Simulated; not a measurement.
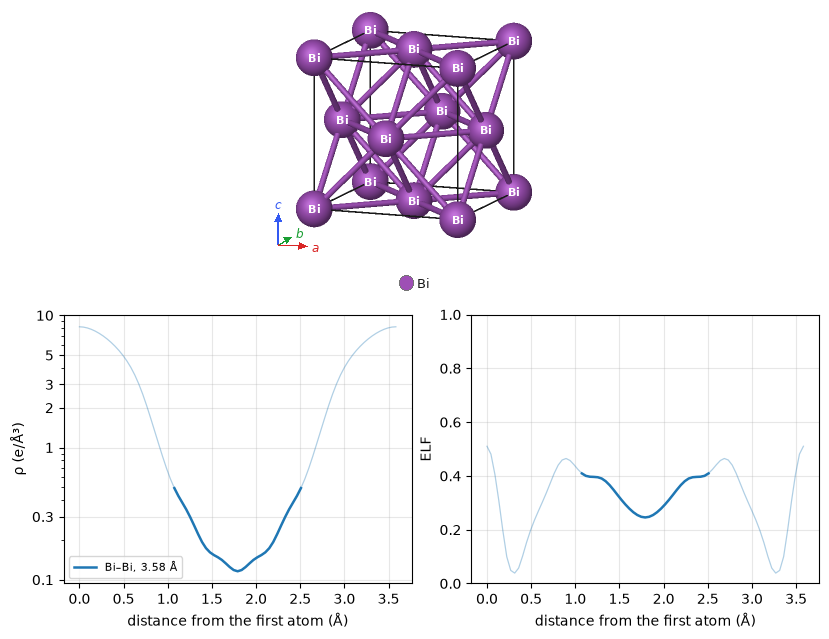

The picture shows: Bi. Valence electron density and electron localisation function along straight lines between neighbouring atoms. Thin, pale parts lie inside the atomic spheres. The structure is drawn too.

Space group Fm-3m; set up as Bi, fcc; a generated structure, not necessarily the stable one; a base cell at its own volume; computed without spin polarisation.

Method: DFT, revPBE, plane waves (420 eV) with PAW, scalar-relativistic.

Core electrons are frozen (PAW), and the valence fields are smoothed inside the atomic spheres.

### What can be read from the curves?

Bi–Bi (3.58 Å): ρ is about 0.12 e/Å³ halfway; the ELF is about 0.25 at the midpoint; no shared electron pair shows on this line.

Timing: the revPBE equation of state behind this took 2.9 s of wall time on 2 threads (processor not recorded). The program was a development build.
